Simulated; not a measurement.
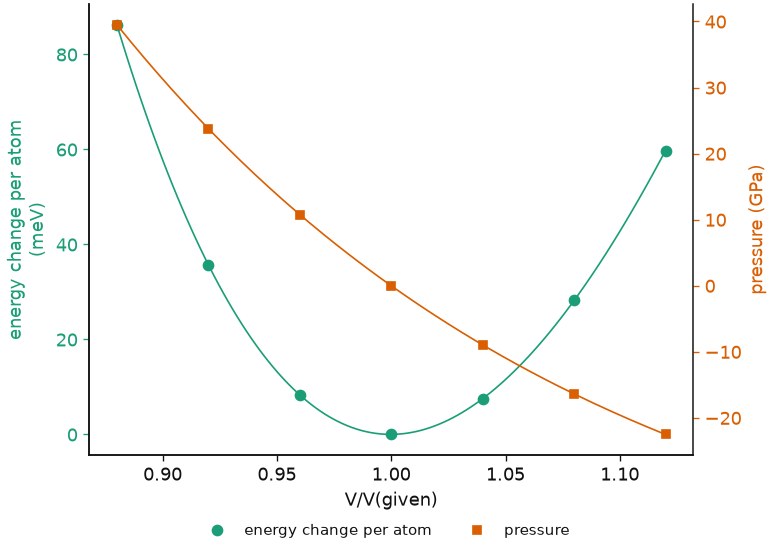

The figure shows the energy change per atom and pressure against V/V(given) for B, space group P6/mmm (No. 191).

Cell as given: a = 2.831 Å, b = 2.831 Å, c = 2.788 Å, α = 90.00°, β = 90.00°, γ = 120.00°; 3 atoms.

How it was computed, with an electronic-structure code: plane-wave DFT, scalar-relativistic PAW made under PBE with cores redone for the functional, no dispersion; the given relaxed cell is scaled uniformly, energy at zero smearing counts from the unscaled cell, pressure at the given Fermi-Dirac smearing is positive in compression. Level: LDA, no spin polarisation.

wave cutoff 420 eV; smearing width 0.1 eV; k mesh 14×14×13.

V(given) is 6.45 Å³/atom.

Q: Give the fitted equation-of-state parameters.

A: A third-order Birch–Murnaghan fit gives V0 = 6.45 Å³/atom, B0 = 245 GPa and B′ = 3.7.

Q: Read off the course of the pressure.

A: It falls from 39.50 GPa at V/V(given) 0.88 to −22.52 GPa at 1.12, and changes sign near 1.00.

Cost: 7 timed runs behind this (inputs of 3 atoms) needed 0.78 to 1.2 s of wall time each (median 0.87 s), on 2 threads (processor not recorded). The program was a development build.
